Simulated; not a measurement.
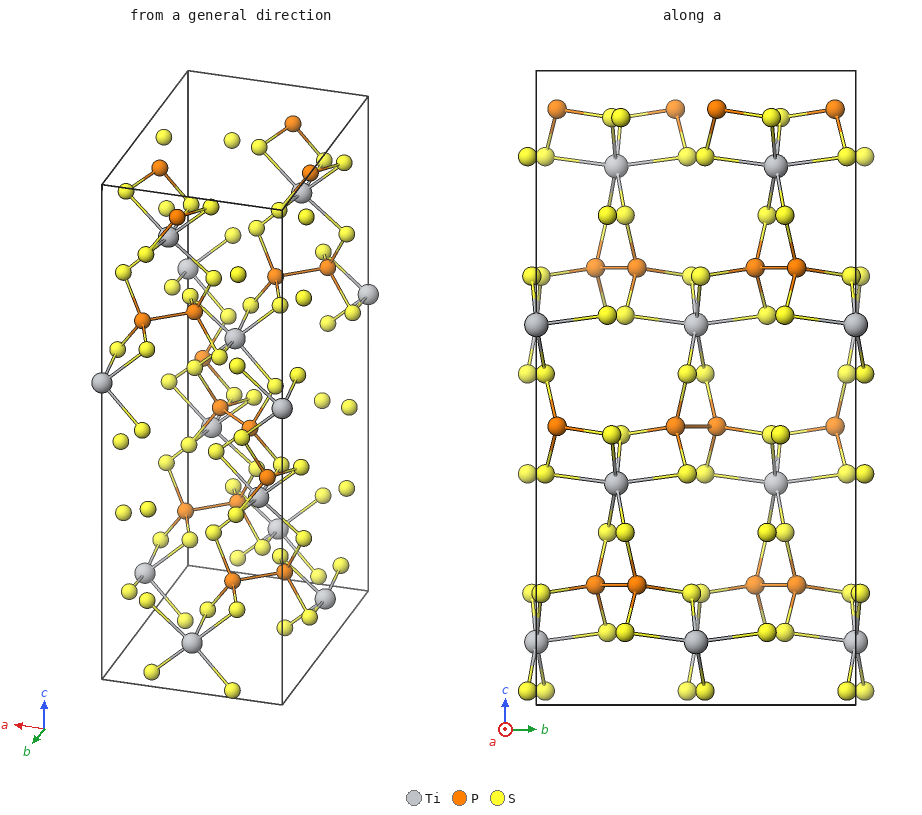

An orthographic ball-and-stick view of the structure, from a general direction and along the a axis. One conventional unit cell is framed, with atoms on its boundary repeated.

Bonding distances used: P–P up to 2.48 Å, P–S up to 2.46 Å, S–Ti up to 3.08 Å (cut-off distances).

The composition is TiP$_{2}$S$_{6}$.

**What does the coordination shell of Ti look like?**

Six S in a distorted octahedral arrangement.

**Which atoms are bonded to P?**

Three S and one P in a distorted tetrahedral arrangement.

**Describe the bonded network.**

The bonds build a three-dimensional framework.

Source of the structure: a structure as deposited in the Crystallography Open Database. Earlier steps of the study may have refined or changed the cell and positions. It went into a calculation with the program.

The run behind this (18 atoms in its input) took 1.8 min (wall time) on 4 threads of Intel Xeon Platinum 8488C (Sapphire Rapids), with a peak memory of 3 GiB. The host was shared, and the program was a development build.
